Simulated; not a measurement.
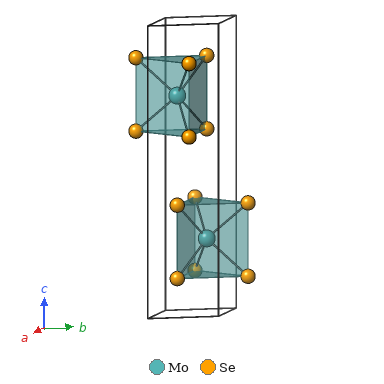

System: MoSe₂, space group P6_3/mmc (No. 194) (cell built by us, not taken from a database). The picture shows the cell.

The given structure:
```xyz
6
Lattice="3.3054 0.0000 0.0000 -1.6527 2.8626 0.0000 0.0000 0.0000 13.2187" Properties=species:S:1:pos:R:3 pbc="T T T"
Mo    0.0000    1.9084    3.3047
Mo    1.6527    0.9542    9.9140
Se    1.6527    0.9542    4.9632
Se    1.6527    0.9542    1.6462
Se    0.0000    1.9084   11.5725
Se    0.0000    1.9084    8.2555
```

Calculation: Born effective charges by linear response at the zone centre, in units of the proton charge, Cartesian axes of the given cell; DFT, r2SCAN, plane waves, PAW. Level: r2SCAN, no spin polarisation.

- periodic directions: 3
- potentials: PAW
- wave cutoff: 500 eV
- k mesh: 9×9×2

What does the calculation give for the mean Born effective charge of each atom? The cases: Mo 1; Mo 2; Se 1; Se 2; Se 3; Se 4.

Mo 1 and Mo 2 share the largest size, 1.33 e, and the charges add up to 0.00 e. Mo 1 and Mo 2 are equally anisotropic; for Mo 1: its diagonal components run from −1.62 to −0.74 e. The Born charge xx, in e, is −1.618 for Mo 1, −1.618 for Mo 2, 0.809 for Se 1, 0.809 for Se 2, 0.809 for Se 3 and 0.809 for Se 4. The Born charge zz, in e, is −0.74 for Mo 1, −0.74 for Mo 2, 0.37 for Se 1, 0.37 for Se 2, 0.37 for Se 3 and 0.37 for Se 4.

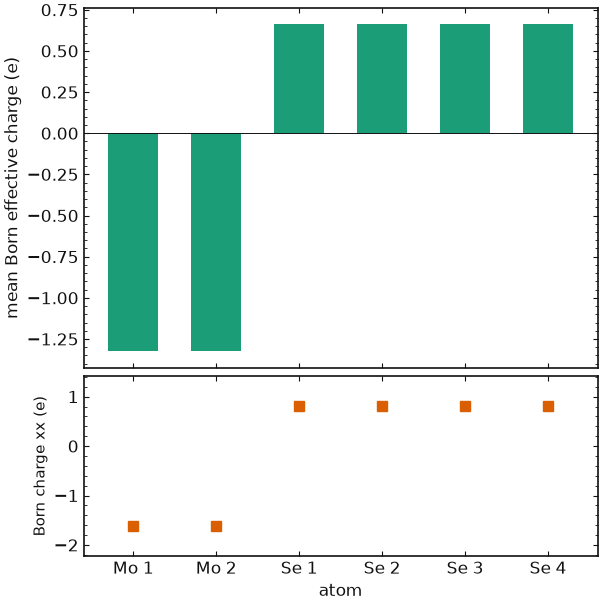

Caveats: empty bands loosely converged; reference bands not vouched for.

Time and hardware: the run behind this (6 atoms in its input) needed 54 s (wall time) on one NVIDIA H100 GPU, with 2 threads of AMD EPYC 7R13 (Zen 3). The host was shared, and the program was a development build.
